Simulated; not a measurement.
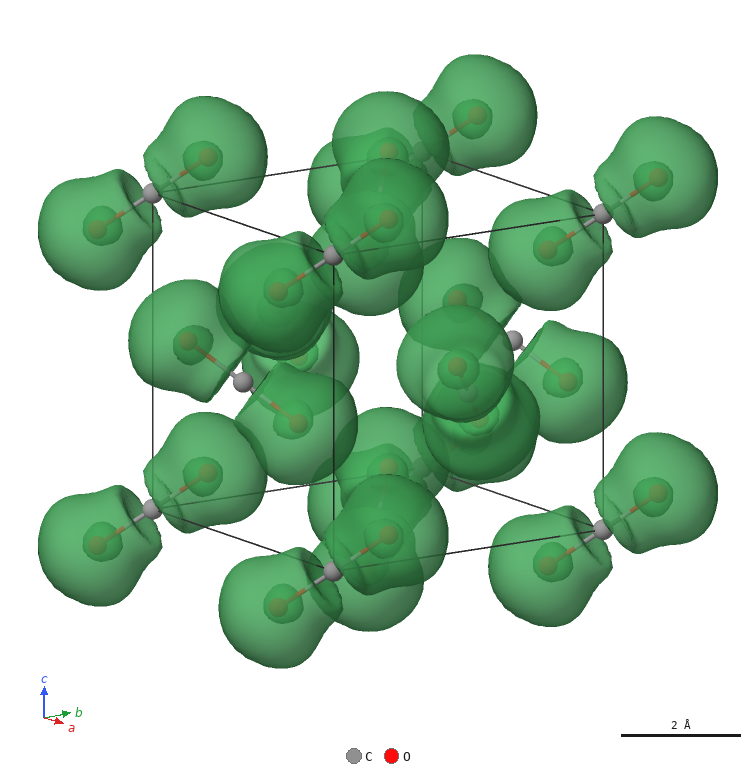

Figure 1: CO2. Isosurface of the ELF at 0.65 (green), seen at an oblique angle. Only the valence region is drawn (cores and ρ < 0.01 e/Å³ removed). Sticks mark near contacts.

Space group Pa-3; computed pressure about 2 GPa in this cell.

Computed with an electronic-structure code, DFT, PBE, plane-wave PAW, default files, scalar-relativistic, frozen cores not responding.

Core electrons are frozen (PAW), and the valence fields are smoothed inside the atomic spheres.

Q: Describe the localisation domains.

A: The surface consists of eight regions wrapped around O (the valence shell of each), counted in one cell of 12 atoms. Any copies at cell faces, edges or corners count once.

Values along some short contacts:
C–O (1.17 Å): the ELF peaks at about 0.80 between the atoms (inside overlapping PAW spheres, so only a guide) (a multiple bond).

Time and hardware: the run behind this (12 atoms in its input) took 8.4 s on one thread (processor not recorded). Launch command: `dft run input.yaml --threads 1 --pin off --max-ram 2560MiB --backend cpu --events-out ev --progress --plain --runs-dir out`. The program was a development build.
